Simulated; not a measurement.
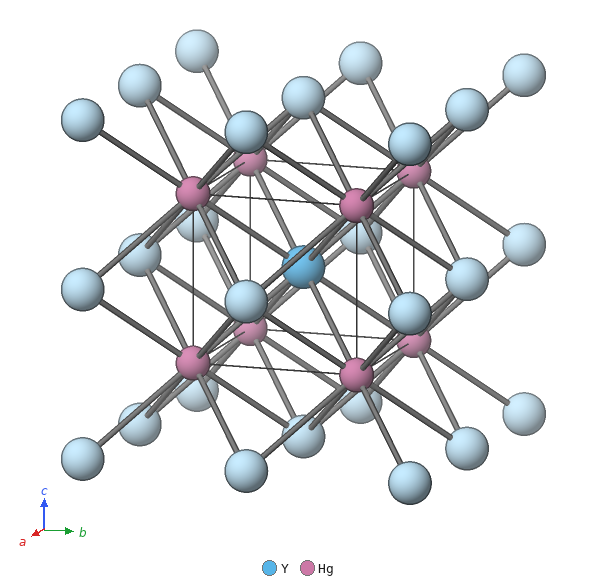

Drawn in the ball-and-stick manner and seen slightly off an axis. The wireframe shows the conventional unit cell. Every bond is drawn to its end, so some atoms lie outside the box, in fainter colours. Cell: a = 3.67 Å, b = 3.67 Å, c = 3.67 Å, α = 90.00°, β = 90.00°, γ = 90.00°.

Shown is a generated cell, made by putting these elements into a known structure type (the compound may or may not exist in this form), as it stood before any relaxation. The program was used for an electronic-structure calculation on it.

Summary of the structure:

The material is YHg. It is primitive cubic, space group Pm-3m (No. 221). This arrangement goes by the name caesium chloride (CsCl, B2) type. In the cell are 1 Y, 1 Hg, which makes 1 formula unit. Each Y has eight Hg in a cubic arrangement at about 3.2 Å. Hg is linked to eight Y in a cubic arrangement at about 3.2 Å. The bonds build a three-dimensional framework.

Method used: DFT, PAW plane waves, HSE06, spin-orbit. It ran with E_cut = 420 eV, k-grid 3×3×3, Fermi-Dirac smearing of 0.15 eV, no moments seeded, so the run stays non-magnetic, spinor wavefunctions.

What is the electronic character?

No gap: in this calculation bands cross the Fermi level.

What does a Bader analysis give?

Y +1.60 e; Hg -1.60 e.

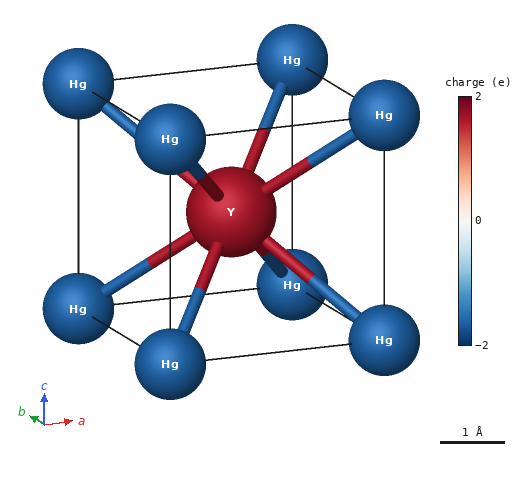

The atoms coloured by those charges. The run's cell of 2 atoms is drawn.

Do the forces and the stress vanish for this geometry?

No. All forces vanish to within 0.01 eV/Å. The pressure is 1.6 GPa, so the cell would expand.

Timing: the run behind this (2 atoms in its input) needed 26 s of wall time on 2 threads (processor not recorded). The program was a development build.
